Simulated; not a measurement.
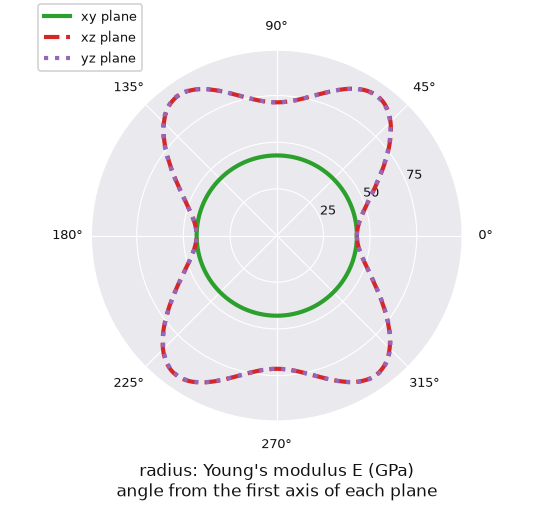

The picture above shows the Young's modulus as a function of direction in the xy, xz and yz planes.

How it was computed, with an electronic-structure code: elastic stress-strain coefficients at zero temperature from small strains of the given cell, Voigt order xx yy zz yz xz xy, Cartesian axes of the cell vectors; plane waves with PAW datasets, Γ-centred k mesh. Level: PBE, no spin polarisation.

> For which of these solids was it computed?
A. Cd₄Se₃S, P-43m (No. 215), 28.8 Å³/atom, ions relaxed
B. ScF₃, P-31c (No. 163), 14.9 Å³/atom, ions relaxed
C. Zr₂TiC₃, I4/mmm (No. 139), 12.2 Å³/atom, ions relaxed

B, ScF₃: E along x, y, z: 42.9, 42.9, 71.4 GPa. The others give: Cd₄Se₃S, E along x, y, z: 25.5, 25.5, 25.5 GPa; Zr₂TiC₃, E along x, y, z: 390, 390, 427 GPa.

For Zr₂TiC₃, limits of the calculation: metal sensitive to the k mesh.

Timing: 3 timed runs behind this (PBE elastic-constant; inputs of 6 to 16 atoms) needed 11 to 14 min of wall time each, on 4 threads of Arm Neoverse V1 or Arm Neoverse V2. The hosts were shared, so the times are rough. The program was a development build.
